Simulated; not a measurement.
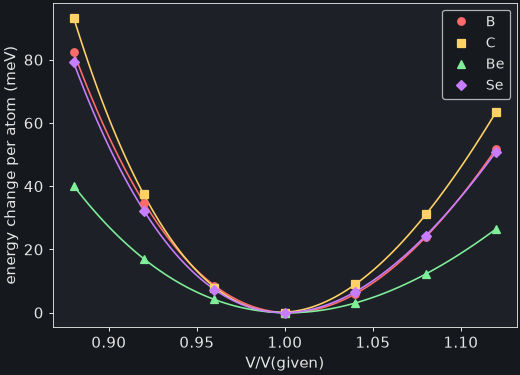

The picture above shows the energy change per atom against V/V(given), with one curve for each element, for B, Be, C and Se (all in space group Pm-3m (No. 221)).

Method: plane-wave DFT, scalar-relativistic PAW made under PBE with cores redone for the functional, no dispersion; the given relaxed cell is scaled uniformly, energy at zero smearing counts from the unscaled cell, pressure at the given Fermi-Dirac smearing is positive in compression. Level: BLYP, no spin polarisation.

| setting | value |
| --- | --- |
| wave cutoff | 420 eV |
| smearing width | 0.1 eV |

Settings that differ: B: k mesh 18×18×18; C: k mesh 19×19×19; Be: k mesh 16×16×16; Se: k mesh 12×12×12; V(given) differs: B 6.92 Å³/atom, C 5.86 Å³/atom, Be 10.51 Å³/atom, Se 24.61 Å³/atom.

Order the curves by fitted bulk modulus, smallest first.

Se 57, Be 68, B 208, C 288 GPa.

The computed values:

B:
| V/V(given) | energy change per atom (meV) |
| --- | --- |
| 0.88 | 82.45 |
| 0.92 | 34.85 |
| 0.96 | 8.60 |
| 1.00 | 0.00 |
| 1.04 | 5.96 |
| 1.08 | 23.94 |
| 1.12 | 51.83 |

C:
| V/V(given) | energy change per atom (meV) |
| --- | --- |
| 0.88 | 93.28 |
| 0.92 | 37.52 |
| 0.96 | 7.94 |
| 1.00 | 0.00 |
| 1.04 | 9.08 |
| 1.08 | 31.14 |
| 1.12 | 63.42 |

Be:
| V/V(given) | energy change per atom (meV) |
| --- | --- |
| 0.88 | 40.18 |
| 0.92 | 17.00 |
| 0.96 | 4.18 |
| 1.00 | 0.00 |
| 1.04 | 3.07 |
| 1.08 | 12.22 |
| 1.12 | 26.50 |

Se:
| V/V(given) | energy change per atom (meV) |
| --- | --- |
| 0.88 | 79.17 |
| 0.92 | 32.24 |
| 0.96 | 7.34 |
| 1.00 | 0.00 |
| 1.04 | 6.63 |
| 1.08 | 24.37 |
| 1.12 | 50.91 |

Timing: 28 timed runs behind this (BLYP equation of state) took 0.47 to 1.4 s of wall time each (median 0.77 s), on 2 threads (processor not recorded). The program was a development build.
